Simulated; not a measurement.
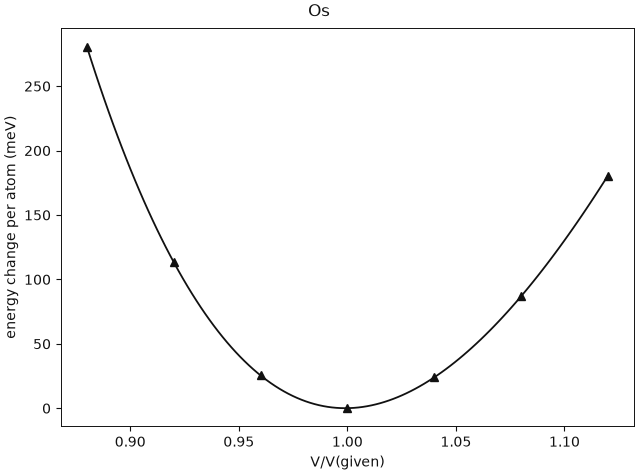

The figure shows the energy change per atom against V/V(given) for Os, space group P6/mmm (No. 191).

Structure:
```
Os
1.0
     4.38259    0.00000    0.00000
    -2.19130    3.79544    0.00000
     0.00000    0.00000    2.76790
Os
3
Cartesian
  2.1913 3.7954 0.0000
  0.0000 2.5303 1.3839
  2.1913 1.2651 1.3839
```

How it was computed, with an electronic-structure code: plane-wave DFT, scalar-relativistic PAW made under PBE with cores redone for the functional, no dispersion; the given relaxed cell is scaled uniformly, energy at zero smearing counts from the unscaled cell, pressure at the given Fermi-Dirac smearing is positive in compression. Level: BLYP, no spin polarisation.

```csv
setting,value
wave cutoff,420 eV
smearing width,0.1 eV
k mesh,9×9×13
```

V(given) is 15.35 Å³/atom.

From this curve and the settings, what does the calculation give for the pressure at the same points?

The pressure falls from 55.85 GPa at V/V(given) 0.88 to −27.50 GPa at 1.12, and changes sign near 1.00.

```
V/V(given)  pressure (GPa)
      0.88           55.85
      0.92           32.72
      0.96           14.42
      1.00           -0.06
      1.04          -11.49
      1.08          -20.47
      1.12          -27.50
```

Cost: 7 timed runs behind this (BLYP equation of state; inputs of 3 atoms) needed 4.2 to 7.1 s of wall time each (median 4.5 s), on 2 threads (processor not recorded). The program was a development build.
